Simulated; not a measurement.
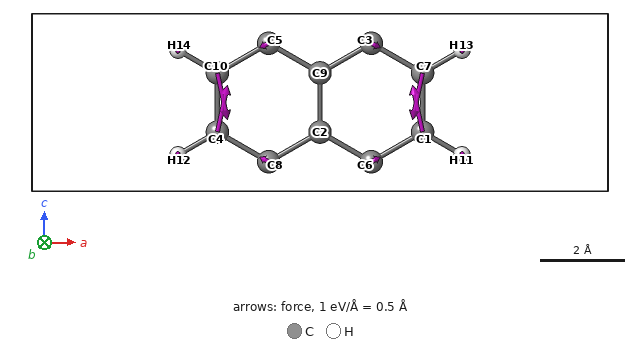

Starting geometry of a wire of composition H₂C₅ with the computed forces as purple arrows. A ball-and-stick model of the cell of the calculation, with the vacuum cut short, seen along the b axis.

Case: armchair ribbon, 5 formula units a period, edges capped with H.

All numbers below come from DFT PBEsol, scalar-relativistic, plane waves, PAW.

The input:
```yaml
crystal:
  lattice:
    - [15.8, 0.0, 0.0]
    - [0.0, 9.3, 0.0]
    - [0.0, 0.0, 4.2588411474]
  atoms:
    - { symbol: C, position: [0.6556229799, 0.5, 0.3333333333] }
    - { symbol: C, position: [0.5, 0.5, 0.3333333333] }
    - { symbol: C, position: [0.57781149, 0.5, 0.8333333333] }
    - { symbol: C, position: [0.3443770201, 0.5, 0.3333333333] }
    - { symbol: C, position: [0.42218851, 0.5, 0.8333333333] }
    - { symbol: C, position: [0.57781149, 0.5, 0.1666666667] }
    - { symbol: C, position: [0.6556229799, 0.5, 0.6666666667] }
    - { symbol: C, position: [0.42218851, 0.5, 0.1666666667] }
    - { symbol: C, position: [0.5, 0.5, 0.6666666667] }
    - { symbol: C, position: [0.3443770201, 0.5, 0.6666666667] }
    - { symbol: H, position: [0.7153677704, 0.5, 0.2053642495] }
    - { symbol: H, position: [0.2846322296, 0.5, 0.2053642495] }
    - { symbol: H, position: [0.7153677704, 0.5, 0.7946357505] }
    - { symbol: H, position: [0.2846322296, 0.5, 0.7946357505] }
basis:
  ecutwfc: 420
kpoints:
  mp_grid: { grid: [1, 1, 13] }
hamiltonian:
  xc: pbesol
scf:
  occupations: { method: gaussian, width: 0.05 }
output:
  forces: true
  stress: true
  eigenvalues: true
  populations: true
  write_density: true
  write_potential: true
  elf: true
  volumetric_format: npy
relax:
  adjacent_minimum: "off"
  f_tol: 0.02
  max_steps: 45
  cell: { fix: [a, b, alpha, beta, gamma], stress_tol: 0.03 }
```

Launched with:
```bash
dft run input.yaml --threads 4 --pin off --max-ram 12288MiB --backend cpu --events-out ev --progress --plain --runs-dir out
```

**What follows when this structure is relaxed?**

It isn't relaxed: the largest force vector, on C atoms, is 2.33 eV/Å. The final displacements follow the starting forces only in part (cosine between the two patterns 0.54). The largest moves relative to the structure's centre, 0.064 Å, are those of H11, H12, H13 and H14. By element the largest moves are H 0.064 Å, C 0.041 Å. Along the periodic axis the drawn cell goes c 4.259 → 4.295 Å (+0.8 %). Some distances before and after: C1–C7 1.420 → 1.367 Å, C2–C9 1.420 → 1.434 Å. Among the angles between lasting bonds that change: C1–C6–C2 120.0° → 117.9°. After 4 accepted moves (5 points after the start) the energy has fallen by 0.196 eV per cell of the calculation. Largest force component: 2.3 eV/Å at the start, 0.0069 eV/Å at the end. At 1 point the geometry stayed and the basis and grid were re-selected for the new cell (energy shift of 2.7 meV per cell of the calculation at most each time). Cost: 15 s on 4 threads of Intel(R) Xeon(R) 6975P-C (Granite Rapids), on a shared host, peak memory 1 GiB.
